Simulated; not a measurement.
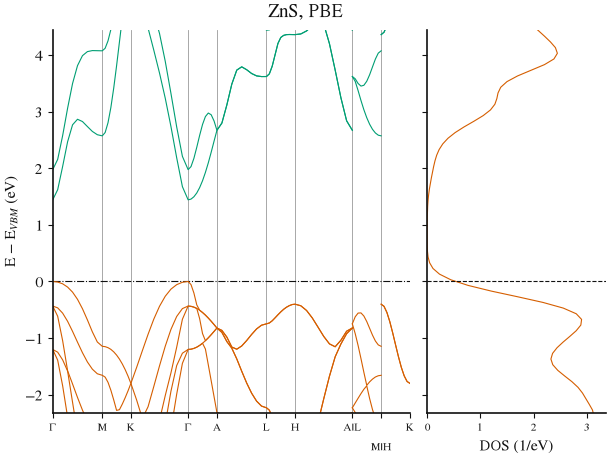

Band structure and density of states. Energies are counted from the top of the valence band. The DOS curve is built from the levels of the k mesh with Gaussians 0.55 eV wide, which also blur the band edges; ripples of that width can come from the mesh.

System: ZnS, space group P6_3/mmc (No. 194), 4 atoms in the cell, relaxed with r2SCAN.

Space group P6_3/mmc (No. 194). a = 3.946 Å, b = 3.946 Å, c = 5.880 Å, α = 90.00°, β = 90.00°, γ = 120.00°
```tsv
atom	site	symmetry	x	y	z
Zn	2c	-6m2	0.3333	0.6667	0.2500
S	2d	-6m2	0.6667	0.3333	0.2500
```

Level of theory: PBE, built-in PAW set, no spin polarisation, no spin-orbit coupling, 12×12×4 k mesh, 420 eV cutoff, Fermi-Dirac smearing of 0.02 eV.

Metal, semiconductor or insulator, and what is the gap?

Answer. The bands leave a gap. The gap along this path is 1.44 eV and direct: both edges lie at Γ.

What are the direct gaps at A, L and Γ?

Answer. The direct gaps are 3.49 eV at A, 4.37 eV at L and 1.44 eV at Γ.

LDA, GGA and most meta-GGA functionals understate gaps. The usual form of ZnS is wurtzite or zincblende.

The PBE band structure behind this (4 atoms in its input) took 13 s of wall time on 2 threads of Intel Xeon at 2.5 GHz (Skylake/Cascade Lake), with a peak memory of 0.41 GiB. Command: `dft run input.yaml --threads 2 --pin off --max-ram 2211MiB --backend cpu --events-out ev --progress --plain --runs-dir out`. The host was shared, so the time is rough. The program was a development build.
